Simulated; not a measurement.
# Single-point calculation, with input and output: EuN (part 1 of 2)

The run: single-point calculation of EuN (I4mm, 2 atoms in the cell). Method and program: DFT PBE+U, scalar-relativistic, plane waves, PAW, Ueff = 6 eV on Eu f, spin-polarised.

It belongs to a series of runs on one base structure; here: atom 1 (Eu) moved 0.05 A along y. Figures and captions count atoms from 1; the log counts them from 0 in places.

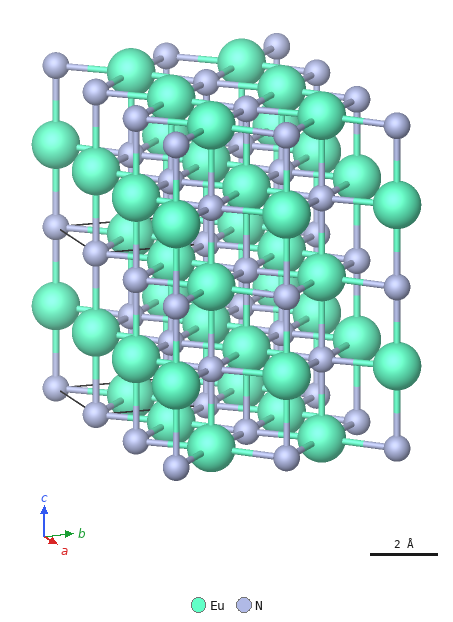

The input geometry (ball-and-stick view of the cell 2 times as large as that of the calculation, set on its symmetry axes, repeated 3 × 2 × 2, seen slightly off an axis). An atom can appear more than once, as a periodic image. Near neighbours in the periodic cell (some may lie outside the picture): Eu has 6 N at 2.47 to 2.57 Å; N has 6 Eu at 2.47 to 2.57 Å.

**Results in brief**

```json
{"quantity": "outcome", "value": "converged"}
{"quantity": "space group (tolerance 0.01 Å)", "value": "I4mm (107)"}
{"quantity": "electrons treated", "value": "22"}
{"quantity": "free energy", "value": "−9151.3181 eV"}
{"quantity": "Fermi energy", "value": "13.984 eV"}
{"quantity": "gap on the k-point mesh", "value": "none (metallic)"}
{"quantity": "net moment of the cell", "value": "6.00 μB"}
{"quantity": "integrated absolute moment", "value": "6.35 μB"}
{"quantity": "pressure", "value": "0.08 GPa"}
{"quantity": "largest force (length of the vector)", "value": "0.031 eV/Å"}
{"quantity": "hardware", "value": "2 threads of Arm Neoverse V2, 24 GiB of memory available, shared host"}
{"quantity": "wall time", "value": "79 s (CPU time 2.5 min)"}
{"quantity": "peak memory", "value": "0.64 GiB"}
```

**Remarks**

DFT+U on an f shell has many self-consistent states, and spin–orbit coupling is left out here.

**Input**
```yaml
crystal:
  lattice:
    - [0.0, 2.5157744149, 2.5157744149]
    - [2.5157744149, 0.0, 2.5157744149]
    - [2.5157744149, 2.5157744149, 0.0]
  atoms:
    - { symbol: Eu, position: [0.509937298, 0.490062702, 0.509937298], spin: 6.56 }
    - { symbol: "N", position: [0.0, 0.0, 0.0] }
basis:
  ecutwfc: 420
  ecutrho_ratio: 4
kpoints:
  mp_grid: { grid: [10, 10, 10] }
hamiltonian:
  xc: pbe
  hubbard: { sites: [{ species: Eu, l: f, u_eff: 6.0 }] }
scf:
  occupations: { method: gaussian, width: 0.05 }
  lower_state_search: "off"
output:
  forces: true
  stress: true
  eigenvalues: true
  populations: true
  hubbard: { sites: [{ species: Eu, l: f }] }
  write_density: true
  write_potential: true
  elf: true
  volumetric_format: npy
magnetization:
  spin_polarized: true
checkpoint:
  read: start.run
  write: ck
  compress: false
  write_wavefunctions: false
  write_every: 100000
```

Launch command:
```bash
dft run input.yaml --threads 2 --pin off --max-ram 2662MiB --backend cpu --events-out ev --progress --plain --runs-dir out
```

**Log**
```
Warning: checkpoint.read: the run can stay near the saved state's solution: 1 site(s) moved relative to the saved geometry (max |Δs| = 9.937e-3 fractional); the SCF starts from the saved state under `checkpoint.density_extrapolation: transplant`, in force with no word given. A run without `checkpoint.read` takes nothing of the state. A lower free energy from it at the same positions (and U, V and field ramp, if any), with starting moments typed, shows a solution that this start missed, and an equal or higher one rules none out (checkpoint.read, Limitations, in the input reference)
Eu: projections on atomic orbitals take those of the free atom [Kr 4d10] 4f7 5s2 5p6 5d0 6s2, of charge +0.00 (hamiltonian.pseudopotentials.projection_atoms); the dataset's partial waves leave at most 1.0e-3 of an orbital's norm unspanned inside its sphere
N: projections on atomic orbitals take those of the free atom [He] 2s2 2p3, of charge +0.00 (hamiltonian.pseudopotentials.projection_atoms); the dataset's partial waves leave at most 9.3e-9 of an orbital's norm unspanned inside its sphere
Engine: dft, aarch64-unknown-linux-gnu
Pseudopotentials: kind: paw
Pseudopotential: Eu, paw, valence charge 17, recommended cutoff 420 eV (normal), Eu.paw
Pseudopotential: N, paw, valence charge 5, recommended cutoff 420 eV (normal), N.paw
Functional definition: PBE
  parameter kappa = 0.804
  parameter beta = 0.06672455060314922
  exchange = pbe_x(kappa = kappa, mu = beta*pi^2/3)
  correlation = pbe_c(beta = beta)
Crystal: 2 atoms, lattice volume = 31.845 Å³
Basis set: ecut = 420 eV, 609 PW (Γ), exchange–correlation on 48×48×48 points (8 copies of the dense FFT grid, shifted against one another)
Bands: 19, of which v1, the nominal top of the filled ones, is band 11 counted from 1 (10 counted from 0)
Symmetry: 2 space group operations
k-points: 282 of 1000 (time reversal used)
Non-local potential: Eu, projectors of the file, l = 0: 3, l = 1: 2, l = 2: 2, l = 3: 3
Non-local potential: N, projectors of the file, l = 0: 2, l = 1: 2, l = 2: 1
PAW form: soft (Blöchl's): semilocal exchange-correlation on the pseudo side does not see the compensation charge
PAW one-centre angular grid: Eu, 590 points (default); XC on 64 Gauss nodes
PAW one-centre angular grid: N, 110 points (default); XC on 64 Gauss nodes
Initial density: read from a saved state, or passed on in memory by an earlier SCF of this step, an earlier step, the calling program or the single point that the run made first, carried with its atoms to this geometry
Starting moments: Σ|m| = 6.56 μB on 1 of 2 sites; this step starts from the density that it was given
Initial wavefunctions: pseudopotential atomic-orbital guess
Functional: x = pbe(κ = 0.804, μ = 0.2195149727645171), c = pbe(β = 0.06672455060314922)
iter 1 solved again at ethr=3.53e-5 eV; its pass at ethr=3.10e-3 eV (dr2=7.77e-3 eV) is discarded
SCF iter   1: F=—  HF=-9151.073185 eV  |F-HF|=—  |Δ(HF+E_count)|=         —  Δρ=4.14e-2 (↑3.52e-2 ↓4.14e-2)  dr2=7.73e-3  dr2_m=4.25e-1  M=6.000 μB ∫|m|=6.347 μB  β_m=0.30  ethr=3.53e-5  ⟨swp⟩=1.8  Hψ=66854  notcnv=0
preconditioner: auto → Kerker (q_TF=auto, 2.565 Å⁻¹)  [metal: Δε(μ)=0.026 eV  Ē_g=14.124 eV  σ=0.050 eV  W_gap=0.28  n_scr=14 (ndim 8)  ℏωp=29.4 eV  f_vac=0.000  D(μ)=0.15/eV (n_scr^D=0)]
spin=Collinear: Kerker preconditioning applied to the charge; magnetization (m = ρ↑ − ρ↓) channel mixes plain (no charge-response kernel on spin).
SCF iter   2: F=—  HF=-9151.190585 eV  |F-HF|=—  |Δ(HF+E_count)|=   1.17e-1  Δρ=3.01e-2 (↑2.58e-2 ↓3.01e-2)  dr2=3.72e-3  dr2_m=2.26e-1  M=6.000 μB ∫|m|=6.348 μB  β_m=0.65  ethr=3.51e-5  ⟨swp⟩=2.0  Hψ=21391  notcnv=0
SCF iter   3: F=—  HF=-9151.318162 eV  |F-HF|=—  |Δ(HF+E_count)|=   1.28e-1  Δρ=9.66e-4 (↑9.66e-4 ↓4.55e-4)  dr2=2.85e-4  dr2_m=9.05e-5  M=6.000 μB ∫|m|=6.345 μB  β_m=0.70  ethr=1.69e-5  ⟨swp⟩=3.0  Hψ=28942  notcnv=0
SCF iter   4: F=—  HF=-9151.318121 eV  |F-HF|=—  |Δ(HF+E_count)|=   4.08e-5  Δρ=5.75e-4 (↑5.75e-4 ↓2.71e-4)  dr2=1.81e-4  dr2_m=1.95e-5  M=6.000 μB ∫|m|=6.348 μB  β_m=0.63  ethr=1.29e-6  ⟨swp⟩=2.0  Hψ=19798  notcnv=0
SCF iter   5: F=—  HF=-9151.318072 eV  |F-HF|=—  |Δ(HF+E_count)|=   4.92e-5  Δρ=1.15e-4 (↑1.15e-4 ↓8.46e-5)  dr2=5.30e-6  dr2_m=1.56e-6  M=6.000 μB ∫|m|=6.346 μB  β_m=0.74  ethr=8.24e-7  ⟨swp⟩=2.4  Hψ=17815  notcnv=0
SCF iter   6: F=—  HF=-9151.318073 eV  |F-HF|=—  |Δ(HF+E_count)|=   1.32e-6  Δρ=3.57e-5 (↑3.57e-5 ↓2.56e-5)  dr2=7.08e-7  dr2_m=8.60e-8  M=6.000 μB ∫|m|=6.346 μB  β_m=0.87  ethr=2.41e-8  ⟨swp⟩=2.3  Hψ=15492  notcnv=0
SCF iter   7: F=—  HF=-9151.318074 eV  |F-HF|=—  |Δ(HF+E_count)|=   6.57e-7  Δρ=2.31e-5 (↑2.31e-5 ↓1.31e-5)  dr2=3.33e-7  dr2_m=2.37e-8  M=6.000 μB ∫|m|=6.346 μB  β_m=0.93  ethr=3.22e-9  ⟨swp⟩=2.2  Hψ=15499  notcnv=0
SCF iter   8: F=—  HF=-9151.318075 eV  |F-HF|=—  |Δ(HF+E_count)|=   1.01e-6  Δρ=1.42e-5 (↑1.42e-5 ↓5.81e-6)  dr2=6.89e-8  dr2_m=1.31e-8  M=6.000 μB ∫|m|=6.346 μB  β_m=0.97  ethr=4.55e-10  ⟨swp⟩=8.5  Hψ=77169  notcnv=0
SCF iter   9: F=—  HF=-9151.318076 eV  |F-HF|=—  |Δ(HF+E_count)|=   6.31e-7  Δρ=9.63e-6 (↑9.63e-6 ↓1.97e-6)  dr2=1.30e-8  dr2_m=6.89e-9  M=6.000 μB ∫|m|=6.346 μB  β_m=0.98  ethr=3.13e-10  ⟨swp⟩=9.4  Hψ=67413  notcnv=0
SCF iter  10: F=—  HF=-9151.318077 eV  |F-HF|=—  |Δ(HF+E_count)|=   1.41e-6  Δρ=7.11e-6 (↑7.11e-6 ↓2.33e-6)  dr2=9.71e-9  dr2_m=3.22e-9  M=6.000 μB ∫|m|=6.346 μB  β_m=0.99  ethr=5.92e-11  ⟨swp⟩=10.4  Hψ=74124  notcnv=0
SCF iter  11: F=—  HF=-9151.318078 eV  |F-HF|=—  |Δ(HF+E_count)|=   7.45e-7  Δρ=6.06e-6 (↑6.06e-6 ↓6.53e-7)  dr2=2.44e-9  dr2_m=2.69e-9  M=6.000 μB ∫|m|=6.346 μB  β_m=1.00  ethr=4.41e-11  ⟨swp⟩=8.9  Hψ=63271  notcnv=0
SCF iter  12: F=—  HF=-9151.318078 eV  |F-HF|=—  |Δ(HF+E_count)|=   5.08e-7  Δρ=5.99e-6 (↑5.99e-6 ↓2.75e-7)  dr2=1.89e-9  dr2_m=2.64e-9  M=6.000 μB ∫|m|=6.346 μB  β_m=1.00  ethr=1.11e-11  ⟨swp⟩=8.5  Hψ=58189  notcnv=0
SCF iter  13: F=—  HF=-9151.318079 eV  |F-HF|=—  |Δ(HF+E_count)|=   5.84e-7  Δρ=6.06e-6 (↑6.06e-6 ↓4.47e-7)  dr2=2.51e-9  dr2_m=2.67e-9  M=6.000 μB ∫|m|=6.346 μB  β_m=0.01  ethr=8.61e-12  ⟨swp⟩=8.4  Hψ=60373  notcnv=0
SCF iter  14: F=—  HF=-9151.318079 eV  |F-HF|=—  |Δ(HF+E_count)|=   3.26e-7  Δρ=5.94e-6 (↑5.94e-6 ↓3.26e-7)  dr2=1.75e-9  dr2_m=2.61e-9  M=6.000 μB ∫|m|=6.346 μB  β_m=0.02  ethr=8.61e-12  ⟨swp⟩=7.6  Hψ=51820  notcnv=0
SCF iter  15: F=—  HF=-9151.318081 eV  |F-HF|=—  |Δ(HF+E_count)|=   1.45e-6  Δρ=5.86e-6 (↑5.86e-6 ↓4.08e-7)  dr2=1.74e-9  dr2_m=2.55e-9  M=6.000 μB ∫|m|=6.346 μB  β_m=0.03  ethr=7.94e-12  ⟨swp⟩=10.2  Hψ=70766  notcnv=0
SCF iter  16: F=—  HF=-9151.318084 eV  |F-HF|=—  |Δ(HF+E_count)|=   3.15e-6  Δρ=6.41e-6 (↑6.41e-6 ↓3.28e-6)  dr2=9.25e-9  dr2_m=3.05e-9  M=6.000 μB ∫|m|=6.346 μB  β_m=0.03  ethr=7.90e-12  ⟨swp⟩=10.4  Hψ=74823  notcnv=0
SCF iter  17: F=—  HF=-9151.318088 eV  |F-HF|=—  |Δ(HF+E_count)|=   4.06e-6  Δρ=1.03e-5 (↑1.03e-5 ↓9.03e-6)  dr2=3.73e-8  dr2_m=1.06e-8  M=6.000 μB ∫|m|=6.346 μB  β_m=0.12  ethr=7.90e-12  ⟨swp⟩=10.7  Hψ=76235  notcnv=0
SCF iter  18: F=—  HF=-9151.318093 eV  |F-HF|=—  |Δ(HF+E_count)|=   5.05e-6  Δρ=1.25e-5 (↑1.25e-5 ↓8.13e-6)  dr2=3.91e-8  dr2_m=1.47e-8  M=6.000 μB ∫|m|=6.346 μB  β_m=0.66  ethr=7.90e-12  ⟨swp⟩=10.8  Hψ=76948  notcnv=0
SCF iter  19: F=—  HF=-9151.318101 eV  |F-HF|=—  |Δ(HF+E_count)|=   7.49e-6  Δρ=2.53e-5 (↑2.53e-5 ↓4.65e-6)  dr2=1.02e-7  dr2_m=5.12e-8  M=6.000 μB ∫|m|=6.346 μB  β_m=0.77  ethr=7.90e-12  ⟨swp⟩=11.8  Hψ=87861  notcnv=0  recentre
SCF iter  20: F=—  HF=-9151.318102 eV  |F-HF|=—  |Δ(HF+E_count)|=   1.52e-6  Δρ=2.12e-5 (↑2.12e-5 ↓3.72e-6)  dr2=7.72e-8  dr2_m=3.48e-8  M=6.000 μB ∫|m|=6.346 μB  β_m=0.69  ethr=7.90e-12  ⟨swp⟩=6.3  Hψ=67192  notcnv=0
SCF iter  21: F=—  HF=-9151.318109 eV  |F-HF|=—  |Δ(HF+E_count)|=   6.98e-6  Δρ=1.23e-5 (↑1.23e-5 ↓4.48e-6)  dr2=3.58e-8  dr2_m=1.13e-8  M=6.000 μB ∫|m|=6.346 μB  β_m=0.96  ethr=7.90e-12  ⟨swp⟩=12.4  Hψ=95555  notcnv=0
SCF iter  22: F=—  HF=-9151.318112 eV  |F-HF|=—  |Δ(HF+E_count)|=   3.34e-6  Δρ=2.17e-5 (↑2.17e-5 ↓2.96e-6)  dr2=1.22e-7  dr2_m=3.55e-8  M=6.000 μB ∫|m|=6.346 μB  β_m=0.98  ethr=7.90e-12  ⟨swp⟩=12.1  Hψ=91726  notcnv=0
SCF iter  23: F=—  HF=-9151.318113 eV  |F-HF|=—  |Δ(HF+E_count)|=   4.53e-7  Δρ=1.40e-5 (↑1.40e-5 ↓7.38e-6)  dr2=1.35e-7  dr2_m=7.67e-9  M=6.000 μB ∫|m|=6.346 μB  β_m=0.82  ethr=7.90e-12  ⟨swp⟩=4.2  Hψ=26596  notcnv=0
SCF iter  24: F=-9151.318113 eV  HF=-9151.318113 eV  |F-HF|=2.71e-8  |Δ(HF+E_count)|=   3.31e-8  Δρ=9.95e-6 (↑9.95e-6 ↓2.48e-6)  dr2=3.42e-8  dr2_m=6.48e-9  M=6.000 μB ∫|m|=6.346 μB  ethr=7.90e-12  ⟨swp⟩=6.2  Hψ=64341  notcnv=0
SCF 1 converged in 24 iterations: F = -9151.318113 eV  dr2 = 3.42e-8
  greatest PAW one-centre occupation: 0.999 electrons in one spin orbital (limit 2), on the Eu atom at site 0 (counted from 0), in its partial waves of l = 0
```
